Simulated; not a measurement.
Ge (P6_3/mmc, No. 194): the end point of a relaxation with DFT, revPBE, plane waves (420 eV) with PAW, scalar-relativistic; the starting structure was generated, so it need not be a known form of this composition.

```cif
data_structure
_symmetry_space_group_name_H-M 'P6_3/mmc'
_symmetry_Int_Tables_number 194
_cell_length_a 3.0856
_cell_length_b 3.0856
_cell_length_c 4.7798
_cell_angle_alpha 90.000
_cell_angle_beta 90.000
_cell_angle_gamma 120.000
_cell_volume 39.41
loop_
_atom_site_label
_atom_site_type_symbol
_atom_site_symmetry_multiplicity
_atom_site_Wyckoff_symbol
_atom_site_fract_x
_atom_site_fract_y
_atom_site_fract_z
_atom_site_occupancy
Ge1 Ge 2 c 0.33333 0.66667 0.25000 1
```

What will an iDPC-like image along [210] show? Simulated as the projected potential of neutral atoms (B = 0.5 Å²) blurred by a 0.63 Å probe, the thin-sample limit of integrated differential phase contrast. Shot noise was added.

Answer. The columns repeat on a rectangular net of 1.54 × 2.39 Å (plane group p2mm). All columns are alike (Ge). The shortest distance between visible columns is 1.54 Å in projection. Along the beam the structure repeats every 5.34 Å (by the cell; the image doesn't show it).

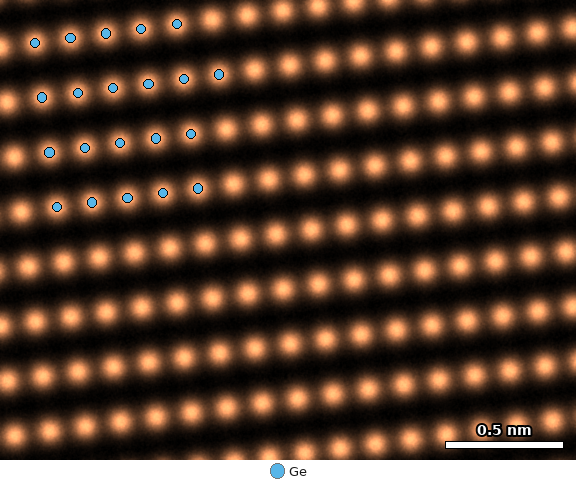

The simulated image, with the columns of the model marked in one corner.

Cost: the revPBE relaxation behind this (2 atoms in its input) took 6.7 s of wall time on 2 threads of Arm Neoverse V2. The command was `dft run input.yaml --threads 2 --pin off --max-ram 5120MiB --backend cpu --events-out ev --progress --plain --runs-dir out`. The host was shared, and the program was a development build.
